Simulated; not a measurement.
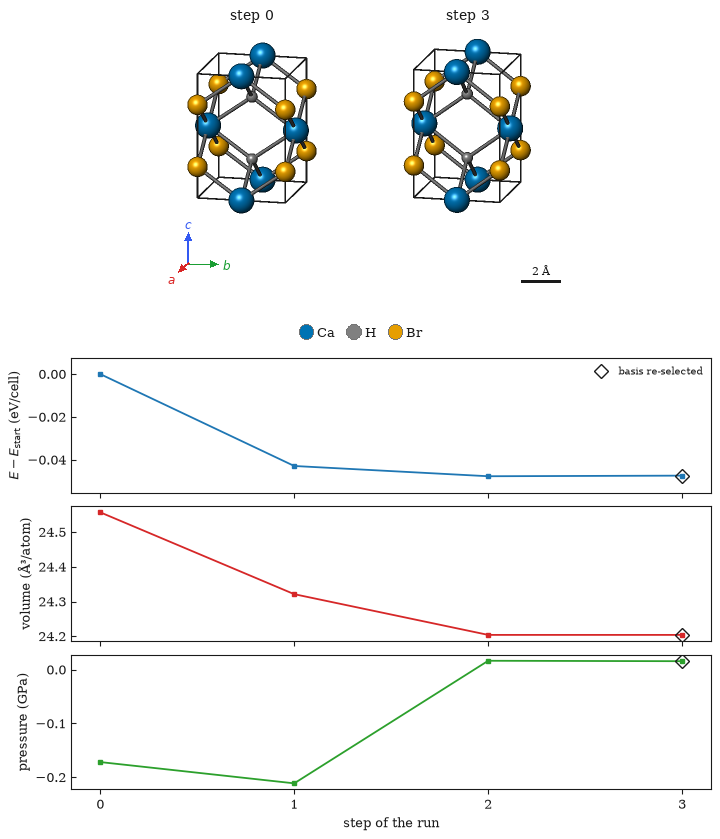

First and last geometry of a relaxation of solid CaHBr (a generated structure, set up in P4_2/mmc), with the history of the run. Style: ball-and-stick. Shown: the cell of the calculation, slightly off an axis.

Method: DFT PBE, scalar-relativistic, plane waves, PAW. Settings: plane-wave cutoff 420 eV; k-point mesh 6 × 6 × 4; occupations gaussian; smearing width 0.02 eV; no spin polarisation; cell and atoms relaxed; force threshold 0.01 eV/Å; at most 80 steps.

Read the history and describe the run.

Answer. It converged. The energy falls by 47.4 meV per cell of the calculation in 2 accepted moves (3 points after the start). All forces vanish by symmetry, so only the cell relaxes. The pressure goes from −0.17 to 0.02 GPa. At 1 point the geometry stayed and the basis and grid were re-selected for the new cell (energy shift of 0.3 meV per cell of the calculation at most each time). No atom moves by more than 0.005 Å relative to the cell. The drawn cell changes as follows: a = b 4.705 → 4.603 Å (−2.2 %), c 6.655 → 6.855 Å (+3.0 %); the volume changes by −1.4 %. Near-neighbour distances that change, for instance: Ca–H 2.882 → 2.869 Å, Br–Ca 2.882 → 2.869 Å. Among the angles between lasting bonds that change: Br–Ca–Br 109.5° → 106.7°, Br–Ca–Br 70.5° → 73.3°, Ca–Br–Ca 109.5° → 106.7°. The space group stays P4_2/mmc (No. 131). Cost: 47 s on 1 thread of Arm Neoverse N1, on a shared host, peak memory 0.44 GiB.
